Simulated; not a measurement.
Given this structure, the input geometry of an electronic-structure calculation (not necessarily at equilibrium); the starting structure was generated, so it need not be a known form of this composition, written in its standard cell:

```yaml
crystal:
  lattice:
    - [3.38943, 0.00000, 0.00000]
    - [-1.69471, 2.93533, 0.00000]
    - [0.00000, 0.00000, 11.19828]
  atoms:
    - { symbol: Sn, position: [0.00000, 0.00000, 0.00000] }
    - { symbol: Sn, position: [0.00000, 0.00000, 0.50000] }
    - { symbol: Sn, position: [0.33333, 0.66667, 0.25000] }
    - { symbol: Sn, position: [0.66667, 0.33333, 0.75000] }
```

**What does the kinematic electron diffraction pattern along [210] look like at 300 kV (B = 0.3 Å²)?**

The spots form a rectangular net whose two shortest vectors correspond to d = 2.80 Å and 1.69 Å, 90.0° apart. They are 0 0 4 and 1 -2 0. The pattern has symmetry 2mm. A glide plane extinguishes reflections such as 1 -2 -1, 1 -2 1, 1 -2 -3; a screw axis and a glide plane both extinguish reflections such as 0 0 1, 0 0 3, 0 0 5; reflections such as 0 0 2, 0 0 6, 1 -2 -2 are allowed by the space group alone, but for these atoms absent or too weak to see.

Strongest reflections with d > 0.80 Å, one of each family (|F|² from tabulated Gaussian fits of the electron scattering factors, times a small damping for the curvature of the Ewald sphere):

| hkl | d (Å) | I (strongest = 100) |
| --- | --- | --- |
| 0 0 4 | 2.800 | 100 |
| 1 -2 0 | 1.695 | 41 |
| 1 -2 4 | 1.450 | 29 |
| 0 0 8 | 1.400 | 27 |
| 1 -2 8 | 1.079 | 14 |
| 0 0 12 | 0.933 | 9 |

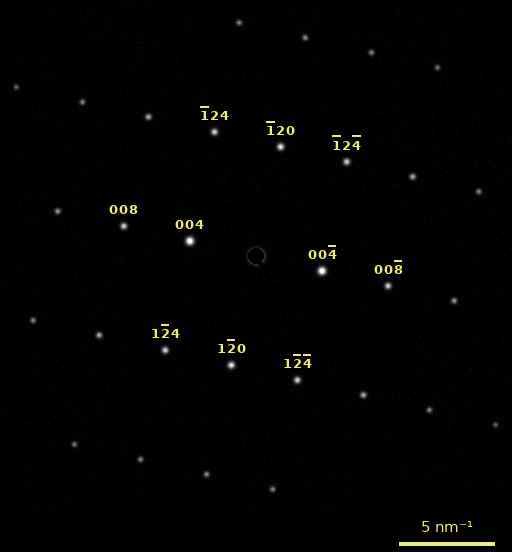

Calculated pattern, seen from the source side with [210] pointing towards the source.

Cost: the run behind this (4 atoms in its input) needed 20 s of wall time on one thread of Intel Xeon Platinum 8259CL (Skylake/Cascade Lake). The command was `dft run input.yaml --threads 1 --pin off --max-ram 3584MiB --backend cpu --events-out ev --progress --plain --runs-dir out`. The host was shared with other jobs. The program was a development build.
